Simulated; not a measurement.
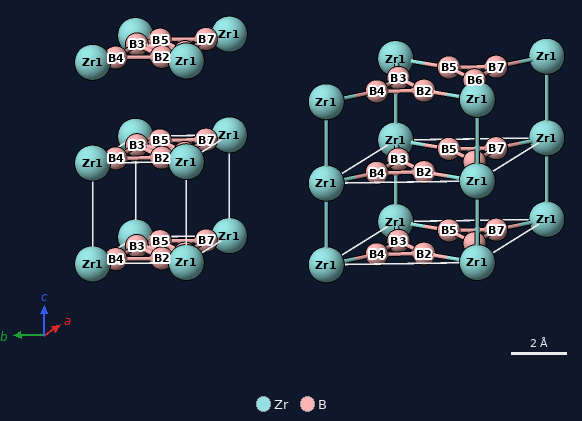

Two geometries of solid ZrB6 (a generated structure, set up in P6/mmm) (coarse preliminary run), drawn at one scale. One is the start of a relaxation, the other its converged end. The picture is a ball-and-stick view of the cell of the calculation, repeated 1 × 1 × 2 with one cell outlined, seen from a free direction.

Computed with an electronic-structure code, DFT PBE, scalar-relativistic, plane waves, PAW. Set-up: plane-wave cutoff 420 eV; k-point mesh 6 × 6 × 4; occupations gaussian; smearing width 0.1 eV; no spin polarisation; cell and atoms relaxed; force threshold 0.04 eV/Å; at most 70 steps.

Question: Which geometry has the lower energy?

Answer: The right one is the relaxed one. The energy falls by 44105 meV per atom in 22 accepted moves (26 points after the start). Largest force component: 210 eV/Å at the start, 0.00046 eV/Å at the end. The pressure goes from 1896.30 to 0.06 GPa. The line search rejected the trial steps at points 16, 18 of the run, counted from 0. At 2 points the geometry stayed and the basis and grid were re-selected for the new cell (energy shift of 455 meV per atom at most each time). The largest moves relative to the cell, 0.57 Å, are those of B2, B3, B4, B5, B6 and B7. B7 goes along [−1 1 0]. Zr stays in place. Cell: a = b 3.426 → 5.519 Å (+61.1 %), c 3.884 → 3.141 Å (−19.1 %). Volume +109.9 %. Near-neighbour distances that change, for instance: B2–B5 2.014 → 4.378 Å, Zr1–Zr1 3.426 → 5.519 Å, B2–B3 1.744 → 3.791 Å, Zr1–B2 1.007 → 2.189 Å. Near contacts open: B2–B6 (1.01 → 2.19 Å), B2–B7 (1.01 → 2.19 Å), B3–B5 (1.01 → 2.19 Å), B3–B7 (1.01 → 2.19 Å). The space group stays P6/mmm (No. 191). The run took 47 s on 1 thread of Intel(R) Xeon(R) Platinum 8375C CPU @ 2.90GHz (Ice Lake), with other jobs on the host, peak memory 0.44 GiB.

Limits of the set-up: the k-point mesh may be coarse for a cell with partly filled bands.
